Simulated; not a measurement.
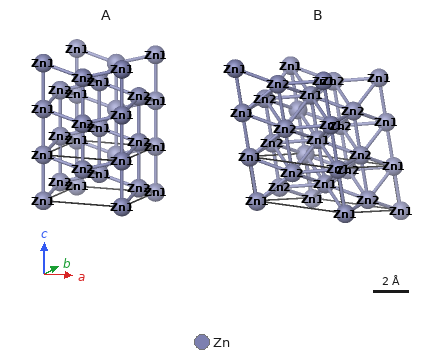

Two geometries of a crystal of Zn (a generated structure, set up in I4_1/amd), drawn at one scale. One is the start of a relaxation, the other its converged end. The picture is a ball-and-stick view of the conventional cell (2 times the calculation's cell), repeated 1 × 1 × 3 with one cell outlined, seen slightly off an axis. Lengths and directions refer to the drawn axes.

All numbers below come from an electronic-structure code, DFT, r2SCAN, plane waves (500 eV) with PAW, scalar-relativistic. Settings: plane-wave cutoff 500 eV; k-point mesh 13 × 13 × 9; occupations fermi dirac; smearing width 0.1 eV; no spin polarisation; cell and atoms relaxed; force threshold 0.01 eV/Å; at most 60 steps.

### Which one is relaxed?

Structure B is the relaxed one. Phase: beta-Sn type. The largest moves relative to the cell, 0.25 Å, are those of Zn1 and Zn2. Zn1 goes along [1 −1 0]. The drawn cell changes as follows: a = b 4.891 → 5.135 Å (+5.0 %), c 2.671 → 2.649 Å (−0.8 %), α 90.0° → 104.9°, β 90.0° → 104.9°, γ 90.0° → 58.9°; the volume changes by −10.6 %. Some distances before and after: Zn1–Zn1 3.707 → 2.851 Å, Zn1–Zn2 3.161 → 2.624 Å, Zn1–Zn2 (another image) 2.535 → 2.774 Å, Zn1–Zn2 (another image) 2.535 → 2.624 Å. Among the angles between lasting bonds that change: Zn2–Zn1–Zn2 94.0° → 146.6°, Zn2–Zn1–Zn2 94.0° → 63.7°, Zn1–Zn1–Zn2 74.7° → 90.0°. The space group (tolerance 0.01 Å) goes from I4_1/amd (No. 141) to Cmcm (No. 63). Over 16 accepted moves (20 points after the start) the energy falls by 0.518 eV per cell of the calculation. The largest force component goes from 0.00015 to 0.0015 eV/Å. The pressure goes from 2.05 to 0.01 GPa. The line search rejected the trial steps at points 3, 13 of the run, counted from 0. The SCF was repeated twice at an unchanged geometry on a basis and grid sized afresh for the cell, which shifted the energy by 22.0 meV per cell of the calculation at most.

Timing: the r2SCAN relaxation behind this (2 atoms in its input) took 13 min of wall time on one thread of Intel Xeon Platinum 8259CL (Skylake/Cascade Lake). Command: `dft run input.yaml --threads 1 --pin off --max-ram 3584MiB --backend cpu --events-out ev --progress --plain --runs-dir out`. The host was shared, so the time is rough. The program was a development build.
